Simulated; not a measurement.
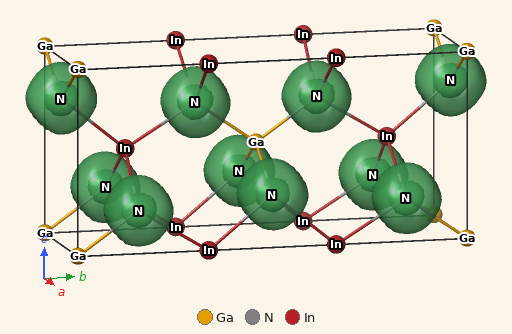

In$_{2}$GaN$_{3}$. Isosurface of the electron localisation function at 0.7 (green), seen slightly off an axis. Core shells and regions of very low density are left out. Sticks mark near contacts.

Space group Imm2; started from the ordered alloy on zincblende lattice prototype, which need not be the ambient phase.

These are results of an electronic-structure code, DFT, PBE, plane waves, PAW, not measurements.

What do the ELF domains correspond to?

Answer. The ELF exceeds this value in six regions wrapped around N (the valence shell of each), counted in one cell of 12 atoms. Regions shared between cells count once. Along the contacts the grid gives the following. Ga–N (1.97 Å): the ELF peaks at about 0.85 in the valence shell of N, 0.7 Å from its nucleus, and is about 0.45 at the midpoint. In–N (2.17 Å): the ELF peaks at about 0.85 in the valence shell of N, 0.7 Å from its nucleus, and is about 0.25 at the midpoint: no localised pair shows between them.

Run time: the PBE relaxation behind this (6 atoms in its input) needed 93 s of wall time on 2 threads of AMD EPYC 7R13 (Zen 3), with a peak memory of 0.56 GiB. The host was shared with other jobs. The program was a development build.
